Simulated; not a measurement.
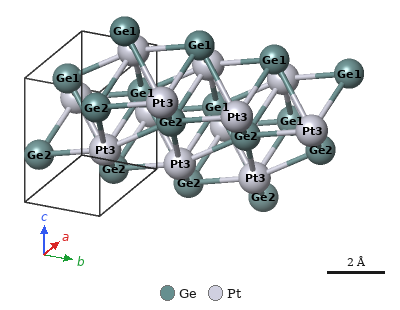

This is the input geometry for a relaxation of solid GePt (built on the AuCd (B19)_51 type). The picture is a ball-and-stick view of the cell of the calculation, repeated 2 × 3 × 1 with one cell outlined, seen from a free direction.

Case: AuCd (B19) type (Pmma, No. 51).

These are results of an electronic-structure code, DFT PBE, scalar-relativistic, plane waves, PAW, not measurements.

The input:
```yaml
crystal:
  lattice:
    - [4.6743492863, 0.0, 0.0]
    - [0.0, 2.9250073084, 0.0]
    - [0.0, 0.0, 4.7608022349]
  atoms:
    - { symbol: Ge, position: [0.75, 0.0, 0.7124747417] }
    - { symbol: Ge, position: [0.25, 0.0, 0.2875252583] }
    - { symbol: Pt, position: [0.75, 0.5, 0.1945095651] }
    - { symbol: Pt, position: [0.25, 0.5, 0.8054904349] }
basis:
  ecutwfc: 420
kpoints:
  mp_grid: { grid: [10, 16, 10] }
hamiltonian:
  xc: pbe
scf:
  occupations: { method: gaussian, width: 0.1 }
output:
  forces: true
  stress: true
  eigenvalues: true
relax:
  adjacent_minimum: "off"
  f_tol: 0.01
  max_steps: 80
  cell: { stress_tol: 0.05 }
```

Run as
```bash
dft run input.yaml --threads 1 --pin off --max-ram 2560MiB --backend cpu --events-out ev --progress --plain --runs-dir out
```

Predict the outcome.

The largest moves relative to the cell, 0.023 Å, are those of Ge1 and Ge2. Ge2 goes along −c. By element the largest moves are Ge 0.023 Å, Pt 0.016 Å. The drawn cell changes as follows: a 4.674 → 4.770 Å (+2.0 %), b 2.925 → 3.052 Å (+4.4 %), c 4.761 → 4.497 Å (−5.5 %); the volume changes by +0.6 %. Near-neighbour distances that change, for instance: Ge1–Pt3 2.867 → 2.790 Å, Ge1–Pt3 (another image) 2.721 → 2.646 Å, Ge1–Pt4 2.792 → 2.857 Å. The space group stays Pmma (No. 51). After 8 accepted moves (10 points after the start) the energy has fallen by 4.4 meV per atom. The largest force component goes from 0.045 to 0.00051 eV/Å. The pressure goes from 0.54 to −0.03 GPa. The line search rejected the trial step at point 3 of the run, counted from 0. The SCF was repeated once at an unchanged geometry on a basis and grid sized afresh for the cell, which shifted the energy by less than 0.05 meV per atom at most. Cost: 6.5 min on 1 thread of Intel(R) Xeon(R) Platinum 8375C CPU @ 2.90GHz (Ice Lake) (shared host), peak memory 0.86 GiB.

History of the run:

```csv
step,"E − E(0), meV/atom","largest force component, eV/Å","pressure, GPa","volume, Å³/atom",note
0,0.00,0.0451,0.54,16.273,
1,-0.89,0.0288,-0.75,16.409,
2,-1.83,0.0452,-0.76,16.405,
3,-1.76,0.0770,0.38,16.285,rejected
4,-3.58,0.0518,-0.04,16.326,
5,-3.95,0.0209,-0.10,16.350,
6,-4.11,0.0091,-0.02,16.359,
7,-4.24,0.0170,0.02,16.376,
8,-4.33,0.0153,0.04,16.367,
9,-4.34,0.0005,-0.04,16.370,
10,-4.37,0.0005,-0.03,16.370,"same geometry, new basis"
```

Final geometry:

```
CELL_PARAMETERS angstrom
4.76975 0.00000 0.00000
0.00000 3.05245 0.00000
0.00000 0.00000 4.49735
ATOMIC_POSITIONS crystal
Ge 0.75000 0.00000 0.71750
Ge 0.25000 0.00000 0.28250
Pt 0.75000 0.50000 0.19808
Pt 0.25000 0.50000 0.80192
```

After the run, drawn alike:

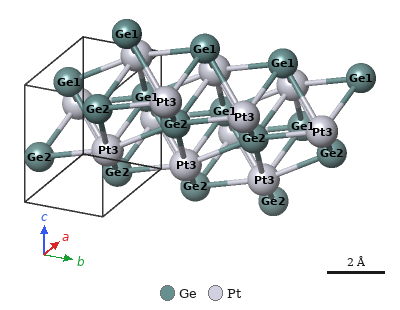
